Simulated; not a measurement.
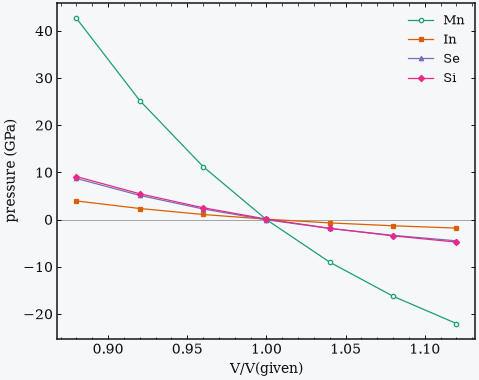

Plotted: pressure against V/V(given), with one curve for each element, for In, Mn, Se and Si (all in space group P6_3/mmc (No. 194)).

Method: plane-wave DFT, scalar-relativistic PAW made under PBE with cores redone for the functional, no dispersion; the given relaxed cell is scaled uniformly, energy at zero smearing counts from the unscaled cell, pressure at the given Fermi-Dirac smearing is positive in compression. Level: BLYP, no spin polarisation.

wave cutoff 420 eV; smearing width 0.1 eV.

Settings that differ: Mn: k mesh 16×16×9; In: k mesh 12×12×6; Se: k mesh 11×11×9; Si: k mesh 15×15×7; V(given) differs: Mn 11.11 Å³/atom, In 31.40 Å³/atom, Se 24.76 Å³/atom, Si 16.57 Å³/atom.

Give the values behind the plot as a table.

Mn:
```json
{"V/V(given)": "0.88", "pressure (GPa)": "42.64"}
{"V/V(given)": "0.92", "pressure (GPa)": "25.21"}
{"V/V(given)": "0.96", "pressure (GPa)": "11.22"}
{"V/V(given)": "1.00", "pressure (GPa)": "-0.02"}
{"V/V(given)": "1.04", "pressure (GPa)": "-9.04"}
{"V/V(given)": "1.08", "pressure (GPa)": "-16.26"}
{"V/V(given)": "1.12", "pressure (GPa)": "-22.04"}
```

In:
```json
{"V/V(given)": "0.88", "pressure (GPa)": "3.94"}
{"V/V(given)": "0.92", "pressure (GPa)": "2.34"}
{"V/V(given)": "0.96", "pressure (GPa)": "1.07"}
{"V/V(given)": "1.00", "pressure (GPa)": "0.08"}
{"V/V(given)": "1.04", "pressure (GPa)": "-0.71"}
{"V/V(given)": "1.08", "pressure (GPa)": "-1.32"}
{"V/V(given)": "1.12", "pressure (GPa)": "-1.81"}
```

Se:
```json
{"V/V(given)": "0.88", "pressure (GPa)": "8.71"}
{"V/V(given)": "0.92", "pressure (GPa)": "5.12"}
{"V/V(given)": "0.96", "pressure (GPa)": "2.24"}
{"V/V(given)": "1.00", "pressure (GPa)": "-0.05"}
{"V/V(given)": "1.04", "pressure (GPa)": "-1.89"}
{"V/V(given)": "1.08", "pressure (GPa)": "-3.35"}
{"V/V(given)": "1.12", "pressure (GPa)": "-4.51"}
```

Si:
```json
{"V/V(given)": "0.88", "pressure (GPa)": "9.11"}
{"V/V(given)": "0.92", "pressure (GPa)": "5.46"}
{"V/V(given)": "0.96", "pressure (GPa)": "2.50"}
{"V/V(given)": "1.00", "pressure (GPa)": "0.10"}
{"V/V(given)": "1.04", "pressure (GPa)": "-1.86"}
{"V/V(given)": "1.08", "pressure (GPa)": "-3.46"}
{"V/V(given)": "1.12", "pressure (GPa)": "-4.78"}
```

Note: held non-magnetic: a magnetic state may lie lower (Mn).

Time and hardware: 28 timed runs behind this (BLYP equation of state; inputs of 2 atoms) took 0.87 to 4.9 s of wall time each (median 2.3 s), on 2 threads of various Arm Neoverse and Intel Xeon processors. The hosts were shared, and the program was a development build.
